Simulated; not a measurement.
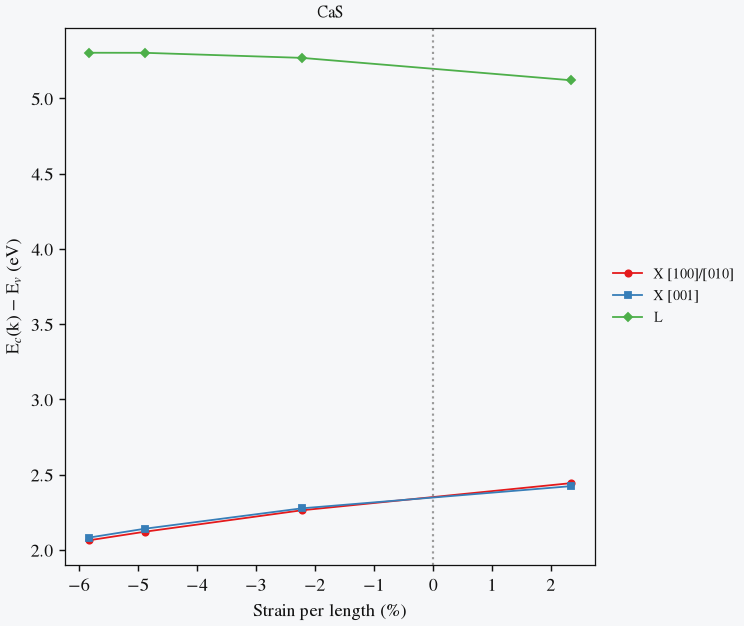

Lowest conduction level at each named k point, counted from the valence-band top at Γ. The names follow the standardised cell of this lattice; in reduced coordinates of the cell that was run, L is (0.5, 0.5, 0.5). One run is left out (dotted line).

System: rocksalt CaS, space group Fm-3m (No. 225), 2 atoms in the primitive cell, relaxed with r2SCAN; unstrained, cubic a = 5.696 Å. The cell is strained biaxially in the xy plane; the length along z is relaxed again with r2SCAN. Points keep the names and reduced coordinates of the unstrained primitive cell. Computed with an electronic-structure code: PBE, built-in PAW set, no spin polarisation, no spin-orbit coupling, 8×8×8 k mesh, 420 eV cutoff, Fermi-Dirac smearing of 0.02 eV.

```csv
strain,X [100]/[010] (eV),X [001] (eV),L (eV)
−5.82 %,2.06,2.08,5.30
−4.88 %,2.12,2.14,5.30
−2.22 %,2.26,2.28,5.27
+2.34 %,2.44,2.42,5.12
```

**What does the missing run, at 0 %, give?**

Fits through the other points give 2.36 eV at X [100]/[010], 2.36 eV at X [001] and 5.21 eV at L (parabolas). The run itself gives 2.36, 2.36 and 5.21 eV, within 0.01 eV of the estimates.

**How fast do the levels move with strain?**

Straight lines through the points have slopes of +47 at X [100]/[010], +42 at X [001] and −22 at L (meV for each 1 % of strain). The points bend away from straight lines by up to 0.03 eV, so these are means over the range.

The strain splits the threefold valence top at Γ, and levels count from its highest part. LDA, GGA and most meta-GGA functionals understate gaps. Γ is left out: the lowest level there has a kink along the series, as when two levels cross.

Time and hardware: 5 timed runs behind this (PBE single point; inputs of 2 atoms) took 0.65 to 4.7 s of wall time each (median 0.72 s), on 2 to 4 threads of Arm Neoverse V1 (where recorded). Launch command of the longest: `dft run input.yaml --threads 4 --pin off --max-ram 3686MiB --backend cpu --events-out ev --progress --plain --runs-dir out`. Some hosts were shared, so the times are rough. The program was a development build.
